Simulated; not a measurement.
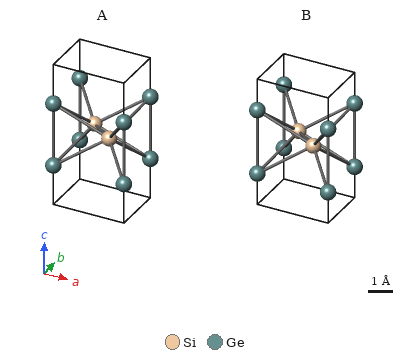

Two geometries of solid SiGe (a generated structure, set up in P6/mmm), drawn at one scale. One is the start of a relaxation, the other its converged end. The picture is a ball-and-stick view of the cell of the calculation, seen slightly off an axis.

The calculation used an electronic-structure code, DFT PBE, scalar-relativistic, plane waves, PAW. (plane-wave cutoff 420 eV; k-point mesh 12 × 12 × 8; occupations gaussian; smearing width 0.1 eV; no spin polarisation; cell and atoms relaxed; force threshold 0.01 eV/Å; at most 80 steps)

> Which one is relaxed?

Structure B is the relaxed one. After 6 accepted moves (8 points after the start) the energy has fallen by 12.0 meV per atom. The largest force component goes from 0.25 to 0.0031 eV/Å. The pressure goes from 0.25 to 0.01 GPa. The line search rejected the trial step at point 4 of the run, counted from 0. At 1 point the geometry stayed and the basis and grid were re-selected for the new cell (energy shift of 0.2 meV per atom at most each time). The largest moves relative to the cell, 0.18 Å, are those of Ge atoms. Si stays in place. The volume changes by −9.9 %, with a = b 4.260 → 4.273 Å (+0.3 %), c 6.158 → 5.514 Å (−10.5 %). Some distances before and after: Ge–Ge 3.437 → 2.725 Å, Ge–Ge 2.722 → 2.789 Å, Ge–Si 2.811 → 2.834 Å, Si–Si 2.460 → 2.467 Å. The space group stays P6/mmm (No. 191).

A run of the PBE cell relaxation behind this (4 atoms in its input) took 2.1 min on one thread of Arm Neoverse V1, with a peak memory of 0.47 GiB. Launch command: `dft run input.yaml --threads 1 --pin off --max-ram 2560MiB --backend cpu --events-out ev --progress --plain --runs-dir out`. The host was shared with other jobs. The program was a development build.
